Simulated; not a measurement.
```
CELL_PARAMETERS angstrom
4.05548 0.00000 0.00000
0.00000 4.05548 0.00000
0.00000 0.00000 11.45583
ATOMIC_POSITIONS crystal
Al 0.00000 0.00000 0.00000
Al 0.50000 0.50000 0.24976
Al 0.50000 0.50000 0.75024
Ga 0.00000 0.00000 0.50000
As 0.50000 0.00000 0.37413
As 0.00000 0.50000 0.62587
As 0.50000 0.00000 0.87511
As 0.00000 0.50000 0.12489
```

Space group P-4m2; a structure generated by program, which may or may not match a known phase.

These are results of an electronic-structure code, DFT PBE, scalar-relativistic, plane waves, PAW, not measurements.

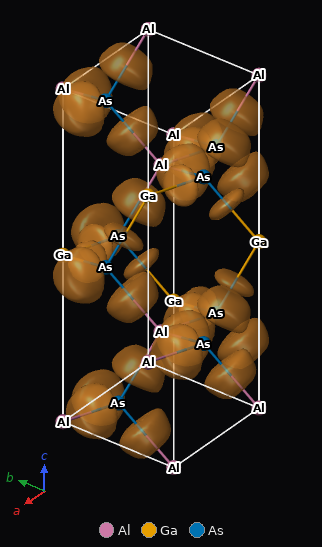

Al3GaAs4. Isosurface of the ELF at 0.7 (orange), seen at an oblique angle. Core shells and regions of very low density are left out. Sticks mark near contacts.

In a PAW calculation such maps are meaningful between the atoms, not at the nuclei.

### Identify the bonds, lone pairs and shells in this picture.

At this value the surface marks out twelve regions between bonded Al–As atoms (shared pairs) and four regions between bonded As–Ga atoms (shared pairs), counted in one cell of 8 atoms. Any copies at cell faces, edges or corners count once.

Values along some short contacts:
Al–As (2.48 Å): the ELF peaks at about 0.95 between the atoms; a covalent bond. Ga–As (2.49 Å): the ELF peaks at about 0.80 between the atoms (a covalent bond).

### Metal or insulator at this level of theory?

It is gapped, with a Kohn–Sham gap of 1.3 eV on the k-point mesh, an upper bound to the gap of this method.

Time and hardware: the PBE cell relaxation behind this (8 atoms in its input) needed 2.7 min on one thread of Arm Neoverse V2, with a peak memory of 0.6 GiB. The command was `dft run input.yaml --threads 1 --pin off --max-ram 2560MiB --backend cpu --events-out ev --progress --plain --runs-dir out`. The host was shared, so the time is rough. The program was a development build.
